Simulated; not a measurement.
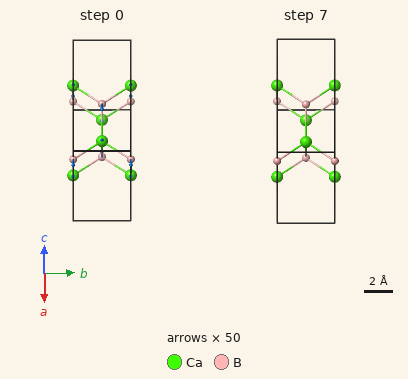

The structure of crystalline CaB (a generated structure, set up in C2/m) before (left) and after (right) a relaxation, at one scale. The blue arrows give the displacements (the part carried along by the change of the cell is left out), magnified 50 times.

The picture is a ball-and-stick view of the conventional cell (2 times the calculation's cell), seen from a free direction. Lengths and directions refer to the drawn axes.

These are results of DFT PBE, scalar-relativistic, plane waves, PAW, not measurements. Settings: plane-wave cutoff 420 eV; k-point mesh 10 × 10 × 8; occupations gaussian; smearing width 0.01 eV; no spin polarisation; cell and atoms relaxed; force threshold 0.01 eV/Å; at most 80 steps.

Summarise the run.

Over 5 accepted moves (7 points after the start) the energy falls by 0.6 meV per atom. Largest force component: 0.13 eV/Å at the start, 0.00029 eV/Å at the end. Pressure: −0.09 GPa at the start and 0.00 GPa at the end. The line search rejected the trial step at point 1 of the run, counted from 0. At 1 point the geometry stayed and the basis and grid were re-selected for the new cell (energy shift of less than 0.05 meV per atom at most each time). The largest moves relative to the cell, 0.022 Å, are those of B atoms. By element the largest moves are B 0.022 Å, Ca 0.007 Å. The drawn cell changes as follows: a 8.748 → 8.908 Å (+1.8 %), b 4.267 → 4.262 Å (−0.1 %), c 6.031 → 6.045 Å (+0.2 %), β 128.5° → 129.7°; the volume changes by +0.1 %. Near-neighbour distances that change, for instance: B–Ca 2.925 → 2.886 Å, B–Ca 2.778 → 2.814 Å, B–Ca 2.754 → 2.777 Å, B–Ca 2.894 → 2.872 Å. The space group stays C2/m (No. 12).

Run time: the PBE cell relaxation behind this (4 atoms in its input) took 2.4 min of wall time on one thread of Arm Neoverse V1, with a peak memory of 0.58 GiB. The command was `dft run input.yaml --threads 1 --pin off --max-ram 2560MiB --backend cpu --events-out ev --progress --plain --runs-dir out`. The host was shared, so the time is rough. The program was a development build.
